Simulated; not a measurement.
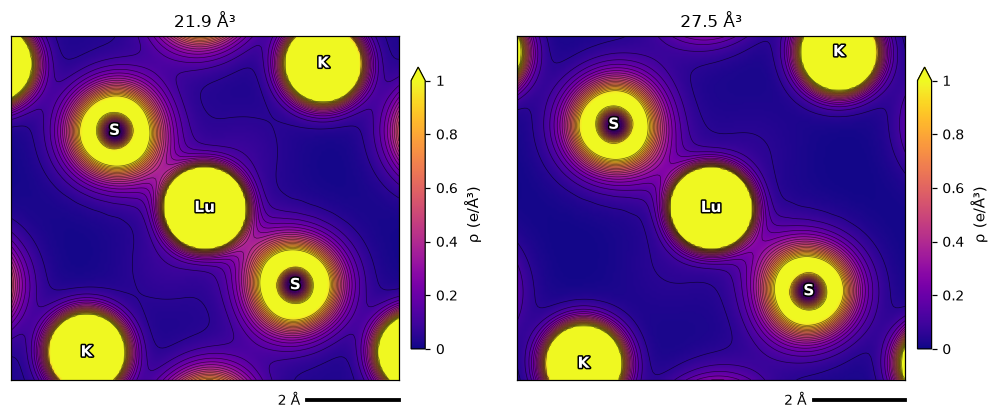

KLuS2. The valence charge density (pseudo) of cells scaled evenly to different volumes (given per atom above each panel), on the (101̄) plane of each (indices in the axes of the cell below), at one length scale and on one colour scale.

A generated structure, not necessarily the stable one; built by placing these elements on a known structure type.

Level of theory: DFT PBE, scalar-relativistic, plane waves, PAW.

Core electrons are frozen (PAW), and the valence fields are smoothed inside the atomic spheres.

The largest cell:

```
K Lu S
1.0
     4.14116    0.00000    0.00000
    -2.07058    1.19545    7.41764
     2.07058   -3.58635    0.00000
K Lu S
1 1 2
Cartesian
  2.0706 -1.1954 3.7088
  0.0000 0.0000 0.0000
  0.0000 0.0000 5.9440
  4.1412 -2.3909 1.4737
```

| volume (Å³/atom) | Lu–S contact in the plane (Å) | ρ at its midpoint (e/Å³) | pressure (GPa) | gap on the mesh (eV) | 
| --- | --- | --- | --- | --- |
| 21.91 | 2.602 | 0.381 | 10.0 | 2.11 | 
| 23.52 | 2.665 | ? | ? | ? | 
| 27.54 | 2.809 | 0.273 | −4.3 | 2.59 | 

Question: Estimate the missing row, and compare with the calculation.

Answer: Over the known rows ln ρ falls by 1.61 per Å of Lu–S distance (the line through the two), which gives 0.344 e/Å³ at 2.665 Å; the calculation gives 0.343 e/Å³. For the pressure, a straight line in volume between the neighbouring rows gives 5.9 GPa; the calculation gives 4.1, lower because pressure rises ever faster on compression. For the gap on the mesh, a straight line in volume between the neighbouring rows gives 2.25 eV; the calculation gives 2.31.

Time and hardware: 3 timed runs behind this (PBE single point; inputs of 4 atoms) took 3.5 to 4 s of wall time each, on 4 threads of Intel Xeon Platinum 8488C (Sapphire Rapids). Launch command: `dft run input.yaml --threads 4 --pin off --max-ram 10240MiB --backend cpu --events-out ev --progress --plain --runs-dir out`. The hosts were shared, and the program was a development build.
